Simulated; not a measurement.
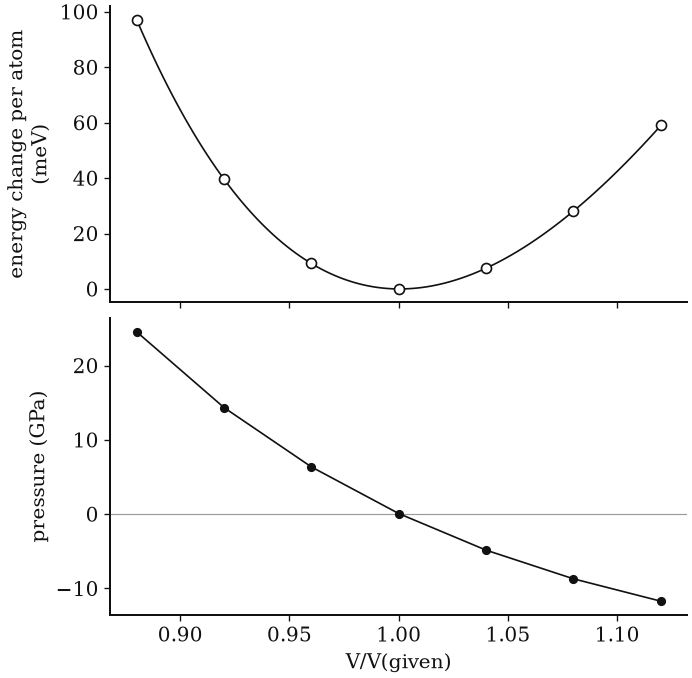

The plot gives the computed energy change per atom and pressure against V/V(given) for Cu, space group Im-3m (No. 229).

Structure:
```
CELL_PARAMETERS angstrom
-1.44235 1.44235 1.44235
1.44235 -1.44235 1.44235
1.44235 1.44235 -1.44235
ATOMIC_POSITIONS crystal
Cu 0.00000 0.00000 0.00000
```

How it was computed, with an electronic-structure code: plane-wave DFT, scalar-relativistic PAW made under PBE with cores redone for the functional, no dispersion; the given relaxed cell is scaled uniformly, energy at zero smearing counts from the unscaled cell, pressure at the given Fermi-Dirac smearing is positive in compression. Level: PBE, no spin polarisation.

- wave cutoff: 420 eV
- smearing width: 0.1 eV
- k mesh: 25×25×25

V(given) is 12.00 Å³/atom.

**How stiff is the solid, and where is its volume at rest?**

A third-order Birch–Murnaghan fit gives V0 = 12.01 Å³/atom, B0 = 138 GPa and B′ = 5.0.

**What does the pressure do across the range?**

It falls from 24.55 GPa at V/V(given) 0.88 to −11.72 GPa at 1.12, and changes sign near 1.00.

Run times: 7 timed runs behind this (PBE equation of state) needed 6.6 to 8.3 s of wall time each (median 7.5 s), on one thread (processor not recorded). The program was a development build.
